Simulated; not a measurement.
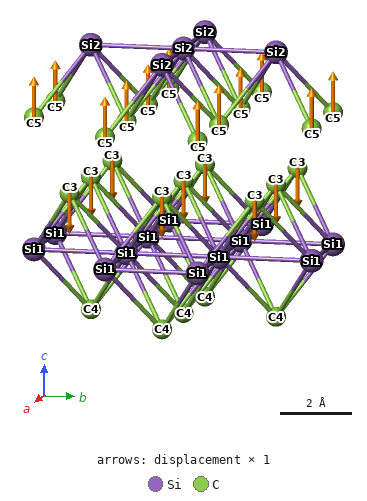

A relaxation of crystalline Si₂C₃ (a generated structure, set up in I4/mmm) (coarse preliminary run). The starting structure is drawn; orange arrows show the displacements (the part carried along by the change of the cell is left out), at their true length.

A ball-and-stick model of the atoms within 5.0 Å of the atom that moves most (axes of the conventional cell (2 times the calculation's cell)), seen slightly off an axis. Lengths and directions refer to the drawn axes.

These are results of DFT PBE, scalar-relativistic, plane waves, PAW, not measurements. (plane-wave cutoff 420 eV; k-point mesh 8 × 8 × 8; occupations gaussian; smearing width 0.1 eV; no spin polarisation; cell and atoms relaxed; force threshold 0.04 eV/Å; at most 70 steps)

Question: Which element moves most?

Answer: Carbon: up to 1.17 Å, against 0.01 Å for silicon.

Question: What did the optimiser do to the structure, and how much energy did it gain?

Answer: The largest moves relative to the cell, 1.17 Å, are those of C3 and C5. C3 goes along −c. By element the largest moves are C 1.17 Å, Si 0.01 Å. Cell: a = b 2.690 → 3.107 Å (+15.5 %), c 19.023 → 12.638 Å (−33.6 %). Volume −11.4 %. Near-neighbour distances that change, for instance: C3–C4 3.805 → 1.355 Å, Si1–C3 2.690 → 2.198 Å, Si1–Si1 2.690 → 3.107 Å, Si1–C4 2.690 → 2.539 Å. New near contacts form, among them: C3–C4 (3.80 → 1.35 Å). The space group stays I4/mmm (No. 139). The energy falls by 1941 meV per atom in 24 accepted moves (27 points after the start). The largest force component goes from 0.35 to 0.01 eV/Å. Pressure: −21.74 GPa at the start and 0.04 GPa at the end. The line search rejected the trial step at point 14 of the run, counted from 0. The SCF was repeated twice at an unchanged geometry on a basis and grid sized afresh for the cell, which shifted the energy by 15.0 meV per atom at most.

Limits of the set-up: without a dispersion correction the spacing of layers or molecules that only dispersion holds together is unreliable.

Cost: the PBE cell relaxation behind this (5 atoms in its input) needed 3.9 min on one thread of Intel Xeon at 2.5 GHz (Skylake/Cascade Lake), with a peak memory of 0.39 GiB. Launch command: `dft run input.yaml --threads 1 --pin off --max-ram 2560MiB --backend cpu --events-out ev --progress --plain --runs-dir out`. The host was shared, so the time is rough. The program was a development build.
